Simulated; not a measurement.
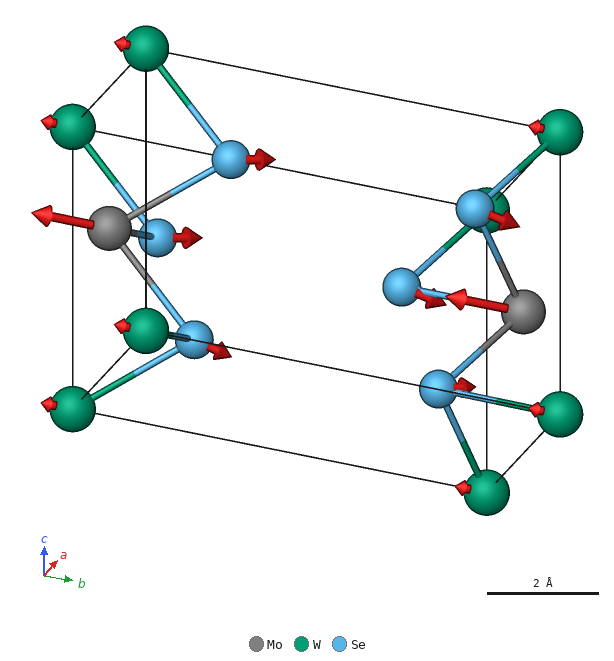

One vibrational mode of a crystal of MoWSe4 (a generated structure) at the zone centre. The red arrows give the relative displacements of the atoms. A ball-and-stick model of the cell of the calculation, seen from a free direction.

All numbers below come from DFT PBE, scalar-relativistic, plane waves, PAW. (plane-wave cutoff 420 eV; k-point mesh 8 × 4 × 6; occupations fixed; no spin polarisation)

Frequencies are those without the non-analytic (LO–TO) term.

Question: Describe the mode and give its frequency.

Answer: This is the B₂ mode at 9.9 THz, the highest optical level, infrared- and Raman-active by symmetry. The kinetic energy is shared as Mo 55 %, Se 39 %, W 6 %. Its infrared intensity is 0.069 (D/Å)²/amu.

Limits of the set-up: without a dispersion correction the spacing of layers or molecules that only dispersion holds together is unreliable.

The PBE phonon run behind this took 5.8 min on 4 threads of Intel Xeon 6975P-C (Granite Rapids), with a peak memory of 3.7 GiB. The host was shared with other jobs. The program was a development build.
